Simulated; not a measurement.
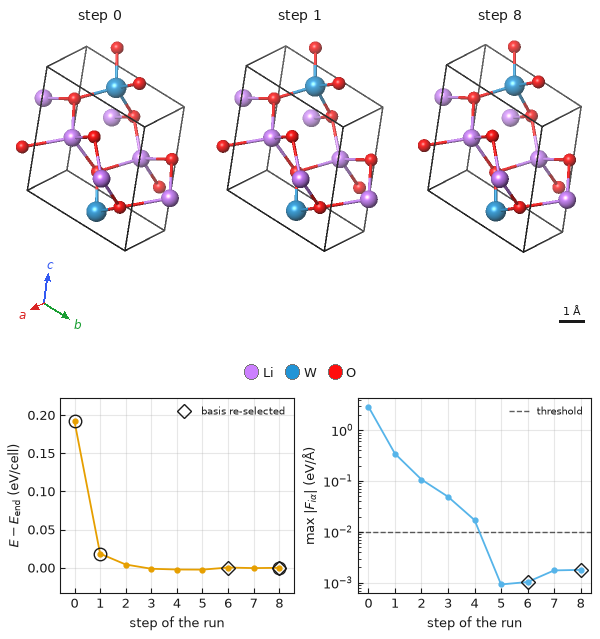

Frames of a relaxation of crystalline Li₂WO₄ (built on the Cu2HgI4-121 type type), marked on the history of the run. A ball-and-stick model of the cell of the calculation, reduced to other axes, seen slightly off an axis. Lengths and directions refer to the drawn axes.

Case: shaken.

All numbers below come from DFT, PBEsol, plane waves, PAW.

The input:
```yaml
crystal:
  lattice:
    - [-2.3168212393, 2.400062845, 4.131613086]
    - [2.4940037921, -2.4072467901, 4.2355585503]
    - [2.3040319109, 2.3944574617, -4.1356633799]
  atoms:
    - { symbol: Li, position: [0.2467357689, 0.7417723324, 0.4987069861] }
    - { symbol: Li, position: [0.7553238547, 0.2422963416, 0.5015526223] }
    - { symbol: W, position: [0.5113717945, 0.4966576752, -0.0017916725] }
    - { symbol: O, position: [0.5827479836, 0.571262874, 0.4187154052] }
    - { symbol: O, position: [0.8393903784, 0.4011211431, -0.0079589575] }
    - { symbol: O, position: [0.1597682913, 0.1661215465, 0.5697872884] }
    - { symbol: O, position: [0.4125626822, 0.8366342262, 0.0003481315] }
kpoints:
  mp_grid: { grid: [6, 6, 6] }
hamiltonian:
  xc: pbesol
scf:
  occupations: { method: fermi_dirac, width: 0.05 }
relax:
  f_tol: 0.01
  cell: {}
  max_steps: 120
```

Launched with:
```bash
dft run input.yaml --threads 4 --pin off --max-ram 4608MiB --backend cpu --events-out ev --progress --plain --runs-dir out
```

Describe the path.

Answer. O6 moves most relative to the cell: 0.064 Å roughly along [0 1 1]. Largest moves by element: O 0.064 Å, W 0.056 Å, Li 0.034 Å. Cell: a 4.795 → 4.759 Å (−0.7 %), b 4.799 → 4.757 Å (−0.9 %), c 5.305 → 5.366 Å (+1.1 %), α 114.6° → 116.3°, β 116.8° → 116.3°, γ 90.3° → 90.0°. Volume −1.6 %. Some distances before and after: Li1–O6 2.112 → 1.991 Å, W3–O5 1.727 → 1.783 Å, Li2–O5 1.944 → 1.990 Å, Li2–O6 1.953 → 1.990 Å. Among the angles between lasting bonds that change: O5–W3–O7 111.4° → 107.4°, Li1–O6–Li2 112.2° → 115.3°, Li2–O6–W3 116.8° → 114.0°. The space group (tolerance 0.01 Å) goes from P1 (No. 1) to I-42m (No. 121). After 6 accepted moves (8 points after the start) the energy has fallen by 0.192 eV per cell of the calculation. Largest force component: 2.9 eV/Å at the start, 0.0018 eV/Å at the end. The pressure goes from −1.56 to −0.02 GPa. The SCF was repeated twice at an unchanged geometry on a basis and grid sized afresh for the cell, which shifted the energy by 2.7 meV per cell of the calculation at most. The run took 71 s on 4 threads of Arm Neoverse V1 (shared host), peak memory 0.56 GiB. From step 0 to 1: W3 moves most (0.07 Å), volume −0.8 %, energy −0.173 eV per cell of the calculation. From step 1 to 8: O6 moves most (0.04 Å), volume −0.8 %, energy −18.5 meV per cell of the calculation.

```csv
step,"E − E(0), meV/atom","largest force component, eV/Å","pressure, GPa","volume, Å³/atom",note
0,0.00,2.9063,-1.56,13.742,
1,-24.74,0.3459,-0.24,13.637,
2,-26.76,0.1073,-0.03,13.606,
3,-27.56,0.0492,0.01,13.560,
4,-27.70,0.0171,0.01,13.552,
5,-27.72,0.0009,0.00,13.548,
6,-27.33,0.0010,-0.06,13.548,"same geometry, new basis"
7,-27.43,0.0018,-0.02,13.527,
8,-27.38,0.0018,-0.02,13.527,"same geometry, new basis"
```
